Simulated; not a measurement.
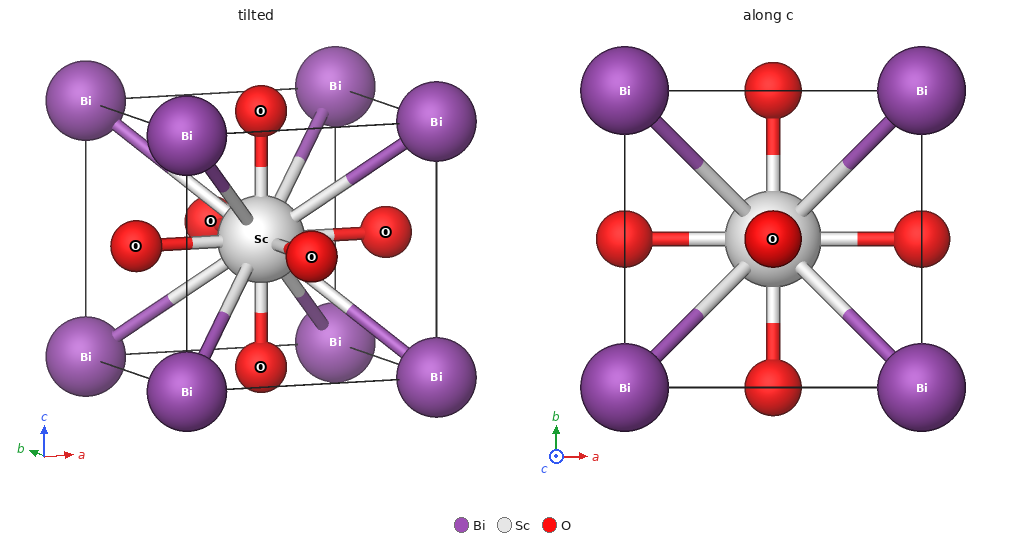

Ball-and-stick drawing of the structure, looking slightly off an axis and along the c axis. Thin lines show the conventional unit cell, with boundary atoms drawn in all their periodic places.

ScBiO$_{3}$, space group P4/mmm (No. 123), a = 4.038 Å, b = 4.038 Å, c = 3.876 Å, α = 90.00°, β = 90.00°, γ = 90.00°. The initial geometry was a structure type filled with these elements by a generator (whether the compound takes this form wasn't checked). The cell was then strained or its atoms displaced on purpose. The program was used for an electronic-structure calculation on it.

This one geometry was computed with an electronic-structure code (DFT, plane waves, PAW) at three levels of theory: r2SCAN, HSE06 and PBE. It was relaxed with r2SCAN and then strained.

> Which level gives the highest pressure at this volume, and what does that say about its equilibrium volume?

Highest: PBE (11.5 GPa), which points to the largest equilibrium volume. Lowest, with the smallest volume: HSE06 (6.0 GPa). Levels within 0.5 GPa of each other can't be told apart.

> How does the band gap change with the level of theory?

PBE: a gap of 0.55 eV, indirect; r2SCAN: a gap of 0.94 eV, indirect; HSE06: a gap of 1.53 eV, indirect.

> Collect the results in a table.

| level | cutoff (eV) | k-mesh of the run's cell | gap (eV) | pressure (GPa) |
| --- | --- | --- | --- | --- |
| r2SCAN | 500 | 6×6×6 | 0.94 | 7.8 |
| HSE06 | 420 | 4×4×4 | 1.53 | 6.0 |
| PBE | 420 | 6×6×6 | 0.55 | 11.5 |

Gaps are taken on the k-mesh, the band path or extra points of each run.

Wall-clock times with 5 atoms in the input: PBE single point, 2.6 s; r2SCAN single point, 6.3 s; HSE06 single point, 51 s. They ran on 2 threads (processor not recorded). Each time covers all that its run computed. The program was a development build.
